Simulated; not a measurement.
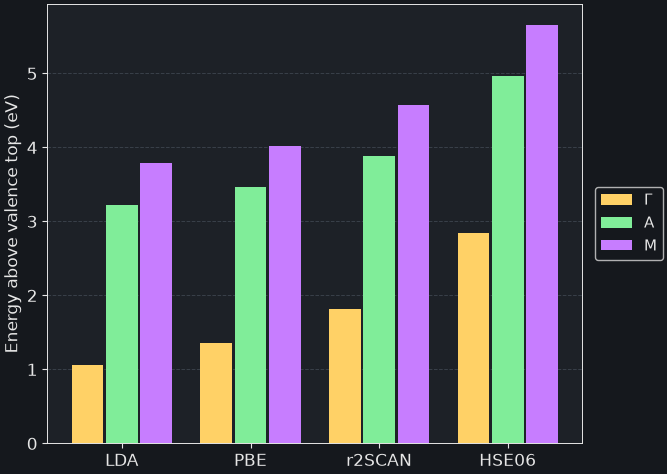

Lowest conduction level at each named k point, counted from the valence-band top at H, by several methods on one cell of AgCl (wurtzite type before relaxing), space group P6_3mc, 4 atoms in the cell, relaxed with r2SCAN; a = 4.520 Å, c = 5.722 Å (hexagonal axes). All runs are without spin-orbit coupling and carry no moments.

| method | program | Γ (eV) | A (eV) | M (eV) |
| --- | --- | --- | --- | --- |
| LDA | unnamed code | 1.06 | 3.22 | 3.79 |
| PBE | unnamed code | 1.36 | 3.46 | 4.02 |
| r2SCAN | unnamed code | 1.81 | 3.88 | 4.58 |
| HSE06 | unnamed code | 2.85 | 4.97 | 5.66 |

> Estimate the PBE0 values. It was run as: PBE0, built-in PAW set, 6×6×4 k mesh, 420 eV cutoff, fixed occupations.

PBE0 keeps the long-range exact exchange that HSE06 screens off, so it lies above HSE06, here by 0.72 eV at Γ. PBE0 gives 3.57 eV at Γ, 5.72 eV at A and 6.40 eV at M, which is +2.21 eV from PBE at Γ.

> Does PBE0 shift these levels rigidly from PBE?

The shifts are +2.21 eV at Γ, +2.26 eV at A and +2.38 eV at M, and at points that aren't plotted +2.26 eV (L), +2.48 eV (K) and +2.32 eV (H): over the named points that both runs hold, a spread of 0.27 eV on a mean of 2.32 eV, so one shift describes them only roughly.

> How do the methods rank at Γ?

From low to high: LDA 1.06, PBE 1.36, r2SCAN 1.81, HSE06 2.85, PBE0 3.57 eV.

Settings. LDA: built-in PAW set, 6×6×4 k mesh, 420 eV cutoff, fixed occupations. PBE: built-in PAW set, 6×6×4 k mesh, 420 eV cutoff, Fermi-Dirac smearing of 0.02 eV. r2SCAN: built-in PAW set, 6×6×4 k mesh, 500 eV cutoff, fixed occupations. HSE06: built-in PAW set, 6×6×4 k mesh, 420 eV cutoff, fixed occupations.

These are five of the 6 methods that were run on this cell. The usual form of AgCl is rocksalt. LDA, r2SCAN, HSE06 and PBE0: the PAW data sets were made with another functional. LDA, GGA and most meta-GGA functionals understate gaps.

Wall times with 4 atoms in the input: LDA single point, 4 s; r2SCAN single point, 11 s; PBE band structure, 11 s; HSE06 single point, 4.1 min; PBE0 single point, 4.3 min. They ran on 2 threads (processor not recorded). The times give a sense of scale, and aren't a controlled comparison. The program was a development build.
